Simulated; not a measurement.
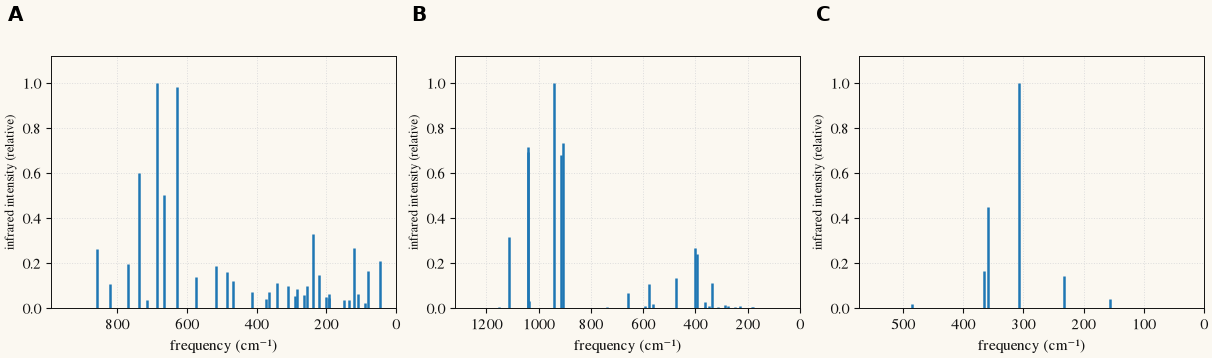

Each panel shows the infrared spectrum of the zone-centre phonons for one of these solids: AsO₂, P1 (No. 1), 16.0 Å³/atom; HfSi₃O₈, C2 (No. 5), 18.3 Å³/atom; Mg₂ZnO₃, I4/mmm (No. 139), 9.8 Å³/atom.

How it was computed, with an electronic-structure code: infrared-active and silent optical phonons at the zone centre of an insulator with atoms at rest in the given cell, intensity summed over the level, zero macroscopic field, imaginary frequencies are negative; PAW. Level: PBE, no spin polarisation.

### Which panel belongs to which solid?

A is AsO₂ (strongest line at 684.9, highest clear line at 857.6 cm⁻¹); B is HfSi₃O₈ (strongest line at 940.1, highest clear line at 1113.2 cm⁻¹); C is Mg₂ZnO₃ (strongest line at 306.6, highest clear line at 366.0 cm⁻¹).

Time and hardware: 3 timed runs behind this (PBE phonon) needed 14 to 34 min of wall time each, on 1 to 4 threads of AMD EPYC 7R43 (Zen 3) or Intel Xeon 6975P-C (Granite Rapids). The hosts were shared, and the program was a development build.
